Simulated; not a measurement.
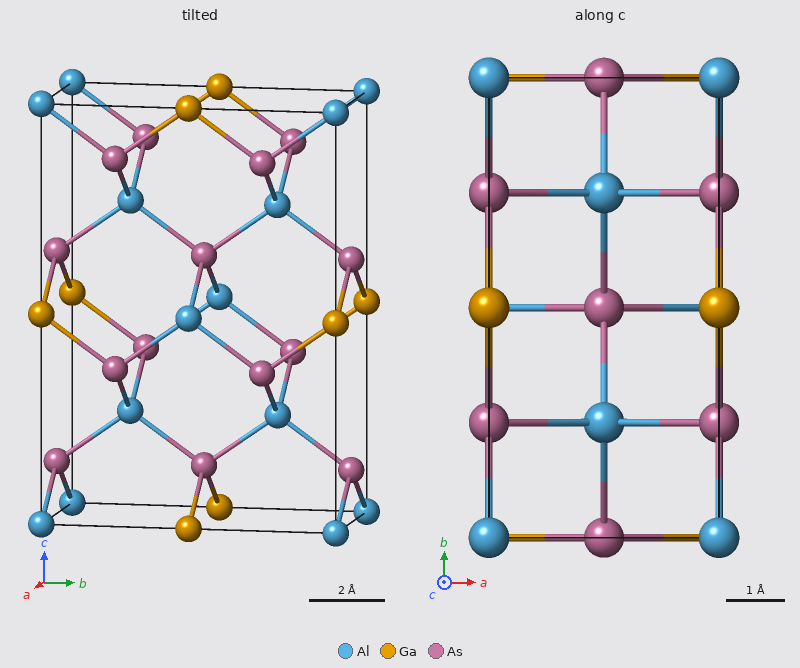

A ball-and-stick rendering, viewed slightly off an axis and along the c axis. The box is the conventional unit cell; atoms on or close to its faces, edges and corners are drawn wherever they repeat.

Al$_{3}$GaAs$_{4}$, space group Amm2 (No. 38), a = 4.016 Å, b = 8.028 Å, c = 11.342 Å, α = 90.00°, β = 90.00°, γ = 90.00°. Source of the structure: a structure type filled with these elements by a generator (whether the compound takes this form wasn't checked). Earlier steps of the study, as a rule a relaxation of our own, may have changed the cell and positions, so they can lie some per cent off the listed ones. It went into a calculation with the program.

This one geometry was computed with an electronic-structure code (DFT, plane waves, PAW) at five levels of theory: PBE0, r2SCAN, PBE, PBE with spin-orbit coupling and HSE06. It was relaxed beforehand with r2SCAN.

Question: Which level gives the highest pressure at this volume, and what does that say about its equilibrium volume?

Answer: Highest: PBE (2.1 GPa) and PBE with spin-orbit coupling (2.1 GPa), which points to the largest equilibrium volume. Lowest, with the smallest volume: PBE0 (0.2 GPa), r2SCAN (0.0 GPa) and HSE06 (0.3 GPa). Levels within 0.5 GPa of each other can't be told apart.

Question: How does the band gap change with the level of theory?

Answer: PBE with spin-orbit coupling: a gap of 1.05 eV, direct; PBE: a gap of 1.14 eV, direct; r2SCAN: a gap of 1.57 eV, direct; HSE06: a gap of 1.96 eV, direct; PBE0: a gap of 2.62 eV, direct.

Question: Collect the results in a table.

Answer:
| level | cutoff (eV) | k-mesh of the run's cell | gap (eV) | pressure (GPa) |
| --- | --- | --- | --- | --- |
| PBE0 | 420 | 4×2×2 | 2.62 | 0.2 |
| r2SCAN | 500 | 6×4×4 | 1.57 | 0.0 |
| PBE | 420 | 6×4×4 | 1.14 | 2.1 |
| PBE with spin-orbit coupling | 420 | 6×4×4 | 1.05 | 2.1 |
| HSE06 | 420 | 4×2×2 | 1.96 | 0.3 |

Gaps are taken on the k-mesh, the band path or extra points of each run.

Cost: 5 timed runs behind this (inputs of 8 atoms) needed 13 s to 2.1 min of wall time each (median 63 s), on 4 threads of Intel Xeon Platinum 8488C (Sapphire Rapids). Among them: PBE band structure, 13 s; r2SCAN single point, 17 s; HSE06 single point, 2 min; PBE0 single point, 2.1 min. Launch command: `dft run input.yaml --threads 4 --pin off --max-ram 6451MiB --backend cpu --events-out ev --progress --plain --runs-dir out`. This isn't a like-for-like benchmark. The hosts were shared, and the program was a development build.
